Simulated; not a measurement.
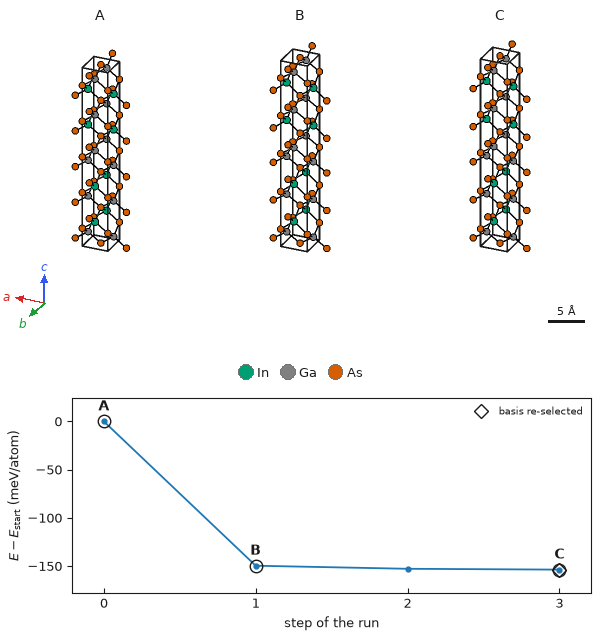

Frames of a relaxation of solid In$_{2}$Ga$_{3}$As$_{5}$ (a generated structure, set up in I-4m2) (coarse preliminary run), marked on the history of the run. Style: ball-and-stick. Shown: the conventional cell (2 times the calculation's cell), from a free direction. Lengths and directions refer to the drawn axes.

All numbers below come from DFT PBE, scalar-relativistic, plane waves, PAW.

Input file:
```yaml
crystal:
  lattice:
    - [-1.99923333, 1.99923333, 14.13671448]
    - [1.99923333, -1.99923333, 14.13671448]
    - [1.99923333, 1.99923333, -14.13671448]
  atoms:
    - { symbol: In, position: [0.35, 0.85, 0.5] }
    - { symbol: In, position: [0.15, 0.65, 0.5] }
    - { symbol: Ga, position: [0.75, 0.25, 0.5] }
    - { symbol: Ga, position: [0.55, 0.05, 0.5] }
    - { symbol: Ga, position: [0.95, 0.45, 0.5] }
    - { symbol: As, position: [0.9, 0.9, 0.0] }
    - { symbol: As, position: [0.3, 0.3, 0.0] }
    - { symbol: As, position: [0.7, 0.7, 0.0] }
    - { symbol: As, position: [0.1, 0.1, 0.0] }
    - { symbol: As, position: [0.5, 0.5, 0.0] }
basis:
  ecutwfc: 420
kpoints:
  mp_grid: { grid: [6, 6, 6] }
hamiltonian:
  xc: pbe
scf:
  occupations: { method: gaussian, width: 0.1 }
  lower_state_search: "off"
output:
  forces: true
  stress: true
  eigenvalues: true
relax:
  adjacent_minimum: "off"
  f_tol: 0.04
  max_steps: 70
  cell: { stress_tol: 0.4 }
```

Run as
```bash
dft run input.yaml --threads 4 --pin off --max-ram 8192MiB --backend cpu --events-out ev --progress --plain --runs-dir out
```

**What happens along the run?**

The energy falls by 154 meV per atom in 2 accepted moves (3 points after the start). Largest force component: 1.9 eV/Å at the start, 0.039 eV/Å at the end. Pressure: 11.77 GPa at the start and −0.06 GPa at the end. The SCF was repeated once at an unchanged geometry on a basis and grid sized afresh for the cell, which shifted the energy by 0.9 meV per atom at most. The largest moves relative to the cell, 0.18 Å, are those of As6 and As9. As9 goes along −c. Largest moves by element: As 0.18 Å, Ga 0.08 Å, In 0.04 Å. Cell: a = b 3.998 → 4.187 Å (+4.7 %), c 28.273 → 29.688 Å (+5.0 %). Volume +15.1 %. Among the contacts that change: In1–As6 2.449 → 2.648 Å, Ga4–As10 2.449 → 2.521 Å, Ga3–As7 2.449 → 2.514 Å. Bond angles that change, for instance: In2–As8–In2 109.5° → 104.5°, As6–In1–As6 109.5° → 104.5°, As7–Ga3–As7 109.5° → 112.8°. The space group stays I-4m2 (No. 119). Energy changes below include the shifts from bases selected anew. From step 0 to 1: As atoms move most (0.21 Å), volume +13.4 %, energy −150 meV per atom. From step 1 to 3: As atoms move most (0.04 Å), volume +1.5 %, energy −4.0 meV per atom.

Timing: the PBE cell relaxation behind this (10 atoms in its input) took 3.1 min of wall time on 4 threads of AMD EPYC (Zen 3), with a peak memory of 1.1 GiB. The host was shared, and the program was a development build.
